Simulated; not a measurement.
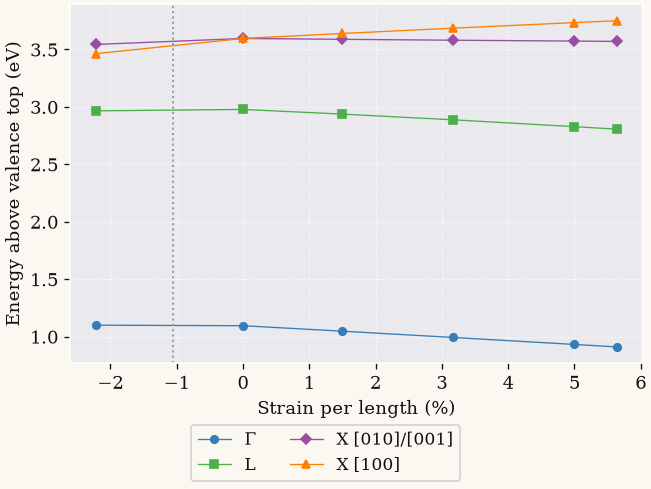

Lowest conduction level at each named k point, counted from the valence-band top at Γ. One run is left out (dotted line).

System: zincblende CdS, space group F-43m, 2 atoms in the primitive cell, relaxed with r2SCAN; unstrained, cubic a = 5.878 Å. The cell is strained along x with the other two lengths held; symmetry fixes the atoms. Points keep the names of the unstrained cell; those that the strain makes unlike carry their directions on the cubic axes x, y, z. Method: PBE, built-in PAW set, no spin polarisation, no spin-orbit coupling, 8×8×8 k mesh, 420 eV cutoff, Fermi-Dirac smearing of 0.02 eV.

| strain | Γ (eV) | L (eV) | X [010]/[001] (eV) | X [100] (eV) |
| --- | --- | --- | --- | --- |
| −2.22 % | 1.10 | 2.97 | 3.54 | 3.46 |
| 0 % | 1.09 | 2.98 | 3.60 | 3.60 |
| +1.5 % | 1.05 | 2.94 | 3.59 | 3.64 |
| +3.17 % | 0.99 | 2.89 | 3.58 | 3.69 |
| +5 % | 0.93 | 2.83 | 3.57 | 3.73 |
| +5.64 % | 0.91 | 2.81 | 3.57 | 3.75 |

Question: Fill in the row for −1.05 %.

Answer: Fits through the other points give 1.10 eV at Γ, 2.97 eV at L, 3.57 eV at X [010]/[001] and 3.53 eV at X [100] (parabolas). The run itself gives 1.10, 2.97, 3.57 and 3.53 eV, within 0.01 eV of the estimates.

Question: How does the strain split the X points of the conduction band?

Answer: Unstrained, the X points are equivalent. At +5.64 % the lowest conduction level is 3.57 eV at X [010]/[001] and 3.75 eV at X [100] above the valence top, a splitting of 0.18 eV, or 32 meV for each 1 % of strain on average.

The strain splits the threefold valence top at Γ, and levels count from its highest part. LDA, GGA and most meta-GGA functionals understate gaps. The usual form of CdS is wurtzite, though both occur.

Time and hardware: 7 timed runs behind this (PBE single point; inputs of 2 atoms) needed 1.2 to 9.2 s of wall time each (median 1.9 s), on 2 to 4 threads of Intel Xeon Platinum 8259CL (Skylake/Cascade Lake) or Intel Xeon at 2.5 GHz (Skylake/Cascade Lake), where recorded. Launch command of the longest: `dft run input.yaml --threads 2 --pin off --max-ram 2211MiB --backend cpu --events-out ev --progress --plain --runs-dir out`. Some hosts were shared, and the program was a development build.
